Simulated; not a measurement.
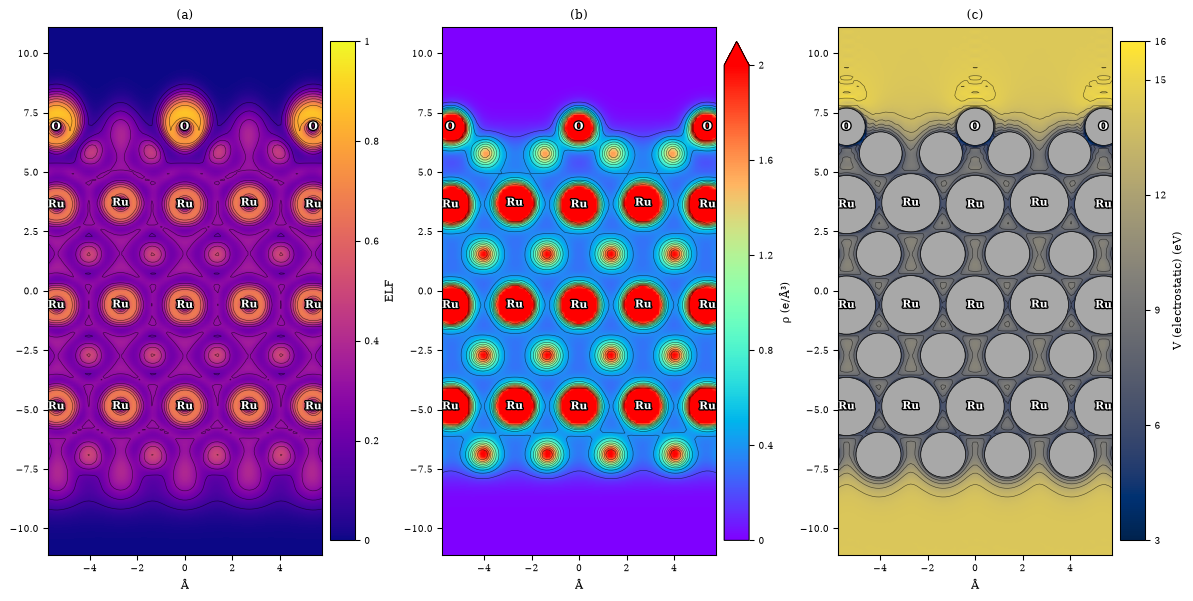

Ru28O (slab). (a) ELF; (b) valence charge density (pseudo); (c) electrostatic potential (local pseudopotential plus Hartree) felt by an electron on the (010) plane of the calculation cell, a cut from vacuum to vacuum. Grey discs cover the atomic cores in the potential map.

Computed without spin polarisation.

Level of theory: DFT r2SCAN, scalar-relativistic, plane waves, PAW.

In a PAW calculation such maps are meaningful between the atoms, not at the nuclei.

### What does the map show?

- The plane passes through Ru and O nuclei.
- Atoms just off the plane (Ru, 0.8 Å away) can leave unmarked features too.
- Ru–Ru (2.71 Å): ρ is about 0.38 e/Å³ halfway; the ELF is about 0.30 at the midpoint.
- The density dies away to nearly zero in the vacuum.
- The features right at Ru lie inside the PAW spheres, where the map follows smoothed inner orbitals and isn't to be read closely.

### Does the calculation make it a metal, or give it a gap?

It is gapless in this calculation (a metal or semimetal).

Time and hardware: the r2SCAN relaxation behind this (29 atoms in its input) needed 16 min of wall time on 8 threads of Arm Neoverse N1, with a peak memory of 12 GiB. Command: `dft run input.yaml --threads 8 --pin off --max-ram 20480MiB --backend cpu --events-out ev --progress --plain --runs-dir out`. The host was shared, and the program was a development build.
